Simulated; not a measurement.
# MnS: one change and its effect

System: MnS (P1, 4 atoms in the cell).
Method of run A: DFT with r2SCAN, PAW plane waves, spin-polarised.

The structure is a deliberately distorted cell. Text and figures count atoms from 1; the logs count them from 0 in places.

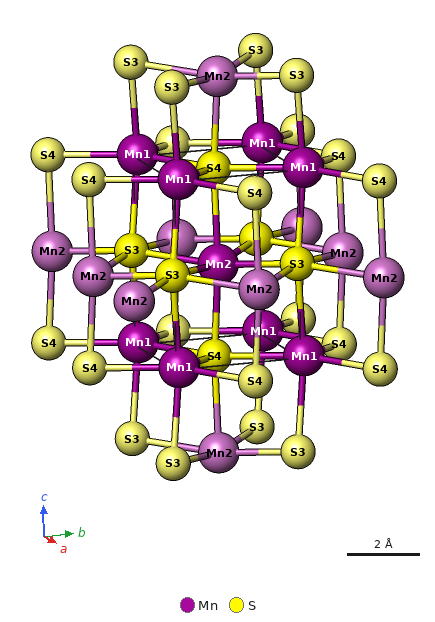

Figure 1. The structure (ball-and-stick view of the cell of the calculation, seen slightly off an axis; neighbours outside the cell are drawn fainter; atoms are numbered from 1 in the order of the input).

**Input, run A**
```yaml
crystal:
  lattice:
    - [-2.546961, -0.021847, 2.501805]
    - [2.649593, 0.03728, 2.604437]
    - [0.059127, 5.375341, 0.015433]
  atoms:
    - { symbol: Mn, position: [0.944273, 0.046005, 0.003102], spin: 4.5 }
    - { symbol: Mn, position: [0.549526, 0.490382, 0.469988], spin: 4.5 }
    - { symbol: S, position: [0.017816, 0.971957, 0.506974] }
    - { symbol: S, position: [0.516175, 0.469791, 0.980507] }
kpoints:
  mp_grid: { grid: [5, 5, 4], shift: [0.0, 0.0, 0.0] }
magnetization:
  spin_polarized: true
scf:
  occupations: { method: tetrahedron }
  lower_state_search: "off"
  max_iter: 200
hamiltonian:
  pseudopotentials: { kind: paw }
  xc: r2scan
basis:
  ecutwfc: 500
  fft_grid_basis: typed
output:
  forces: true
  stress: true
  eigenvalues: true
  bader: true
  populations: true
  elf: true
  write_potential: true
  volumetric_format: npy
  dos:
    e_range: [-12, 8]
    de: 0.05
    projected: { site_lists: { Mn: [Mn], S: [S] } }
checkpoint:
  read: saved_state
```

Command:
```bash
dft run input.yaml --threads 1 --pin off --max-ram 2560MiB --backend cpu --events-out ev --progress --plain --runs-dir out
```

Hardware: 1 thread of Arm Neoverse V2, 24 GiB of memory available, shared host.

**Output, shortened to warnings, some set-up lines, iterations and results (run A)**
```
Warning: output.forces, output.stress, relax.cell or npt_langevin: where a Kohn–Sham band that disperses or a degenerate level is filled in part under the method tetrahedron, the forces or the stress that this run publishes need not agree with its energy (scf.occupations.method in the input reference, under Limitations); prefer a smearing scheme for the forces or the stress
Basis set: ecut = 500 eV, 1827 PW (Γ), exchange–correlation on 108×120×160 points (64 copies of the dense FFT grid, shifted against one another)
Symmetry: 1 space group operations
k-points: 51 of 100 (time reversal used)
Initial density: read from a saved state, or passed on in memory by an earlier SCF of this step, an earlier step, the calling program or the single point that the run made first
[...]
SCF iter   1: F=—  HF=-9623.243088 eV  |F-HF|=—  |Δ(HF+E_count)|=         —  Δρ=1.63e-3 (↑8.63e-4 ↓1.63e-3)  dr2=2.59e-4  dr2_τ=7.27e-4  dr2_m=3.83e-4  M=10.000 μB …
SCF iter   2: F=—  HF=-9623.266147 eV  |F-HF|=—  |Δ(HF+E_count)|=   2.31e-2  Δρ=8.55e-4 (↑8.55e-4 ↓6.80e-4)  dr2=1.34e-4  dr2_τ=7.29e-5  dr2_m=1.53e-5  M=10.000 μB …
SCF iter   3: F=—  HF=-9623.267972 eV  |F-HF|=—  |Δ(HF+E_count)|=   1.82e-3  Δρ=1.59e-4 (↑1.59e-4 ↓1.21e-4)  dr2=9.59e-6  dr2_τ=2.35e-6  dr2_m=7.25e-7  M=10.000 μB …
SCF iter   4: F=—  HF=-9623.268054 eV  |F-HF|=—  |Δ(HF+E_count)|=   8.15e-5  Δρ=4.30e-5 (↑4.30e-5 ↓3.73e-5)  dr2=2.49e-6  dr2_τ=6.76e-8  dr2_m=4.21e-8  M=10.000 μB …
SCF iter   5: F=—  HF=-9623.268055 eV  |F-HF|=—  |Δ(HF+E_count)|=   1.57e-6  Δρ=2.54e-5 (↑2.54e-5 ↓1.68e-5)  dr2=4.95e-7  dr2_τ=3.14e-8  dr2_m=3.32e-8  M=10.000 μB …
SCF iter   6: F=—  HF=-9623.268055 eV  |F-HF|=—  |Δ(HF+E_count)|=   3.66e-7  Δρ=1.51e-5 (↑1.36e-5 ↓1.51e-5)  dr2=2.44e-7  dr2_τ=1.70e-8  dr2_m=7.20e-9  M=10.000 μB …
SCF iter   7: F=—  HF=-9623.268056 eV  |F-HF|=—  |Δ(HF+E_count)|=   3.25e-7  Δρ=9.06e-6 (↑9.06e-6 ↓8.95e-6)  dr2=1.23e-7  dr2_τ=5.89e-9  dr2_m=9.11e-10  M=10.000 μB …
SCF iter   8: F=-9623.268056 eV  HF=-9623.268056 eV  |F-HF|=3.44e-8  |Δ(HF+E_count)|=   1.93e-7  Δρ=4.14e-6 (↑3.93e-6 ↓4.14e-6)  dr2=4.11e-8  dr2_τ=7.52e-10  dr2_m=7.23e-11  …
SCF 1 converged in 8 iterations: F = -9623.268056 eV  dr2 = 4.11e-8
this state was not tested for a lower state beside it, because cold or Methfessel-Paxton smearing, or corrected tetrahedra, fill the levels in a way that the test cannot read (fill_not_monotonic; see scf.lower_state_search)
SCF converged after 8 iterations
Magnetization: 10.0000 μB (26.0000 up, 16.0000 down)
Absolute magnetization: 10.0000 μB (∫|ρ↑−ρ↓|, with the PAW one-centre terms)
Spin contamination: 0.0208 ħ² per cell (⟨S²⟩ above its minimum at these occupations)
Per-site moments (μB) at R_I (Å): [(4.133253144321622, 0.9133597029022217), (4.354796686214714, 1.0051164175856062), (0.18085330083871365, 1.0051164175856062), (0.15894950166260202, 0.9133597029022217)]
Free energy (F): -9623.268056 eV
Harris-Foulkes:  -9623.268056 eV  (|F-HF|=3.44e-8)
Internal energy: -9623.268056 eV  (E = F + TS)
E sigma→0 (E₀):  -9623.268056 eV
Fermi energy:    10.168413 eV
--- Per-component energies (eV) ---
  E_band       = -644.341608
  E_kinetic    = 813.656510
  E_local      = -4983.107669  (includes V_loc(G=0)·N_el)
  E_nonlocal   = 568.480252
  E_hartree    = 2048.522221
  E_xc         = -398.516329
  E_vxc        = -504.658850  (∫ρ·V_xc dr)
  E_paw        = -3857.034854  (= ΣΔE_a)
  E_vpaw       = -666.003481  (= ΣTr[D̂ρ^β])
  E_aug_tail   = -0.000007  (compensation charges beyond the density's cutoff)
  E_vtau       = 30.243378  (kinetic-family band-sum trace: ∫τ·v_τ [+ j·A + Jᵃ·Aᵃ] dr)
  E_ewald      = -3814.482560
  E_core_change = -0.785620  (= ΣΔE_core)
  E_smearing   = -0.000000  (= −TS)
  E_closure    = 0.000000  (closes the sum)
  Σ components = -9623.268056   (vs F -9623.268056, Δ=0.00e0)
--- Forces (eV/Å), atoms counted from 1 ---
  atom   1  Mn    -2.10937488    -0.08238694    -0.05830991
  atom   2  Mn     0.17642274     0.20086744    -0.47763283
  atom   3  S      0.00332615    -0.42010600     0.42690079
  atom   4  S      1.92954233     0.30170890     0.10903279
  max |Σ_I F_I| component: 8.37e-5 eV/Å
--- Stress (GPa, compression-positive) ---
       10.219503      -1.004957      -1.642650
       -1.004959      -1.978254      -0.235319
       -1.642649      -0.235319       2.783581
  P = ⅓ Tr σ = 3.6749 GPa (36.749 kbar)
--- Löwdin populations: 4 sites ---
  site symbol       q [e]    m [muB]
     0     Mn     13.8921     4.6367
     1     Mn     13.8612     4.6910
     2      S      7.0024     0.2770
     3      S      6.9680     0.3042
  spilling = 0.006578 (of n_electrons = 42.000000)
--- Bader charges: 4 sites ---
  site symbol  charge [e]  shift [e]    m [muB]
     0     Mn      1.2674     0.0006     4.5821
     1     Mn      1.2951     0.0012     4.6301
     2      S     -1.2923     0.0012     0.3806
     3      S     -1.2703     0.0006     0.4071
[...]
```

The input of run B differs as follows (lines with − go, lines with + come):
```diff
-    - { symbol: Mn, position: [0.549526, 0.490382, 0.469988], spin: 4.5 }
+    - { symbol: Mn, position: [0.549526, 0.490382, 0.469988], spin: -4.5 }
```

Predict how the results change.

With the same functional and potentials, run B lies 35.6 meV per atom lower. The gap on the mesh goes from 0.04 to 0.62 eV. The net moment of the cell goes from 10.00 to 0.00 μB. The pressure goes from 3.67 to 1.84 GPa. The largest force goes from 2.112 to 1.820 eV/Å.

**Output, shortened to warnings, some set-up lines, iterations and results (run B)**
```
Warning: output.forces, output.stress, relax.cell or npt_langevin: where a Kohn–Sham band that disperses or a degenerate level is filled in part under the method tetrahedron, the forces or the stress that this run publishes need not agree with its energy (scf.occupations.method in the input reference, under Limitations); prefer a smearing scheme for the forces or the stress
Basis set: ecut = 500 eV, 1827 PW (Γ), exchange–correlation on 108×120×160 points (64 copies of the dense FFT grid, shifted against one another)
Symmetry: 1 space group operations
k-points: 51 of 100 (time reversal used)
Initial density: read from a saved state, or passed on in memory by an earlier SCF of this step, an earlier step, the calling program or the single point that the run made first
[...]
SCF iter   1: F=—  HF=-9623.386645 eV  |F-HF|=—  |Δ(HF+E_count)|=         —  Δρ=1.36e-3 (↑1.25e-3 ↓1.36e-3)  dr2=3.25e-4  dr2_τ=7.68e-4  dr2_m=3.73e-4  M=0.000 μB ∫|m|=9.537 …
SCF iter   2: F=—  HF=-9623.405820 eV  |F-HF|=—  |Δ(HF+E_count)|=   1.92e-2  Δρ=9.64e-4 (↑8.85e-4 ↓9.64e-4)  dr2=1.41e-4  dr2_τ=1.46e-4  dr2_m=1.88e-4  M=0.000 μB ∫|m|=9.537 …
SCF iter   3: F=—  HF=-9623.408687 eV  |F-HF|=—  |Δ(HF+E_count)|=   2.87e-3  Δρ=5.06e-4 (↑4.66e-4 ↓5.06e-4)  dr2=2.55e-5  dr2_τ=4.50e-5  dr2_m=1.02e-4  M=0.000 μB ∫|m|=9.536 …
SCF iter   4: F=—  HF=-9623.410452 eV  |F-HF|=—  |Δ(HF+E_count)|=   1.76e-3  Δρ=4.23e-5 (↑4.22e-5 ↓4.23e-5)  dr2=2.52e-6  dr2_τ=9.11e-8  dr2_m=4.42e-7  M=0.000 μB ∫|m|=9.536 …
SCF iter   5: F=—  HF=-9623.410460 eV  |F-HF|=—  |Δ(HF+E_count)|=   8.29e-6  Δρ=2.90e-5 (↑2.90e-5 ↓2.90e-5)  dr2=1.18e-6  dr2_τ=4.77e-8  dr2_m=3.85e-8  M=0.000 μB ∫|m|=9.536 …
SCF iter   6: F=—  HF=-9623.410461 eV  |F-HF|=—  |Δ(HF+E_count)|=   6.44e-7  Δρ=2.18e-5 (↑2.18e-5 ↓2.18e-5)  dr2=7.58e-7  dr2_τ=2.44e-8  dr2_m=2.34e-8  M=0.000 μB ∫|m|=9.536 …
SCF iter   7: F=-9623.410461 eV  HF=-9623.410461 eV  |F-HF|=2.59e-8  |Δ(HF+E_count)|=   8.27e-7  Δρ=5.75e-6 (↑5.75e-6 ↓5.53e-6)  dr2=4.82e-8  dr2_τ=1.79e-9  dr2_m=1.93e-9  …
SCF 1 converged in 7 iterations: F = -9623.410461 eV  dr2 = 4.82e-8
this state was not tested for a lower state beside it, because cold or Methfessel-Paxton smearing, or corrected tetrahedra, fill the levels in a way that the test cannot read (fill_not_monotonic; see scf.lower_state_search)
SCF converged after 7 iterations
Magnetization: 0.0000 μB (21.0000 up, 21.0000 down)
Absolute magnetization: 9.5365 μB (∫|ρ↑−ρ↓|, with the PAW one-centre terms)
Spin contamination: 4.9205 ħ² per cell (⟨S²⟩ above its minimum at these occupations)
Per-site moments (μB) at R_I (Å): [(4.086202593266805, 0.9133597029022217), (-4.303031299103329, 1.0051164175856062), (-0.06097871609226551, 1.0051164175856062), (0.06490569342441231, 0.9133597029022217)]
Free energy (F): -9623.410461 eV
Harris-Foulkes:  -9623.410461 eV  (|F-HF|=2.59e-8)
Internal energy: -9623.410461 eV  (E = F + TS)
E sigma→0 (E₀):  -9623.410461 eV
Fermi energy:    9.971345 eV
--- Per-component energies (eV) ---
  E_band       = -645.165902
  E_kinetic    = 813.283286
  E_local      = -4981.767551  (includes V_loc(G=0)·N_el)
  E_nonlocal   = 567.624984
  E_hartree    = 2047.653374
  E_xc         = -398.331072
  E_vxc        = -504.399566  (∫ρ·V_xc dr)
  E_paw        = -3856.605296  (= ΣΔE_a)
  E_vpaw       = -665.431924  (= ΣTr[D̂ρ^β])
  E_aug_tail   = -0.000007  (compensation charges beyond the density's cutoff)
  E_vtau       = 30.220851  (kinetic-family band-sum trace: ∫τ·v_τ [+ j·A + Jᵃ·Aᵃ] dr)
  E_ewald      = -3814.482560
  E_core_change = -0.785620  (= ΣΔE_core)
  E_smearing   = -0.000000  (= −TS)
  E_closure    = -0.000000  (closes the sum)
  Σ components = -9623.410461   (vs F -9623.410461, Δ=0.00e0)
--- Forces (eV/Å), atoms counted from 1 ---
  atom   1  Mn    -1.80141660     0.07942193    -0.07132142
  atom   2  Mn     0.05232403    -0.02803440    -0.39214497
  atom   3  S     -0.04353975    -0.35590567     0.38407462
  atom   4  S      1.79265466     0.30429221     0.07934733
  max |Σ_I F_I| component: 2.26e-4 eV/Å
--- Stress (GPa, compression-positive) ---
        8.290606      -1.001717      -1.729995
       -1.001723      -4.204674      -0.224195
       -1.729992      -0.224193       1.440012
  P = ⅓ Tr σ = 1.8420 GPa (18.420 kbar)
--- Löwdin populations: 4 sites ---
  site symbol       q [e]    m [muB]
     0     Mn     13.9098     4.5779
     1     Mn     13.8805    -4.6300
     2      S      6.9872    -0.1049
     3      S      6.9460     0.1465
  spilling = 0.006583 (of n_electrons = 42.000000)
--- Bader charges: 4 sites ---
  site symbol  charge [e]  shift [e]    m [muB]
     0     Mn      1.2611     0.0006     4.5214
     1     Mn      1.2885     0.0013    -4.5662
     2      S     -1.2875     0.0012    -0.1370
     3      S     -1.2621     0.0006     0.1818
[...]
```

**The two runs side by side**

| quantity | run A | run B |
| --- | --- | --- |
| outcome | converged | converged |
| free energy per atom (eV) | −2405.8170 | −2405.8526 |
| gap on the mesh (eV) | 0.04 | 0.62 |
| net moment of the cell (μB) | 10.00 | 0.00 |
| absolute moment of the cell (μB) | 10.00 | 9.54 |
| pressure (GPa) | 3.67 | 1.84 |
| largest force (eV/Å) | 2.112 | 1.820 |
| irreducible k-points | 51 | 51 |
| plane waves at Γ | 1827 | 1827 |
| wall time (shared host) | 90 s | 92 s |

For run A: Warnings: no lower state was ruled out; forces and stress from tetrahedron occupations may miss the slope of the energy. This electronic state lies 36 meV per atom above the lowest one found. For run B: Warnings: no lower state was ruled out. Semilocal DFT without U tends to delocalise the d electrons of such compounds and to underestimate the gap.
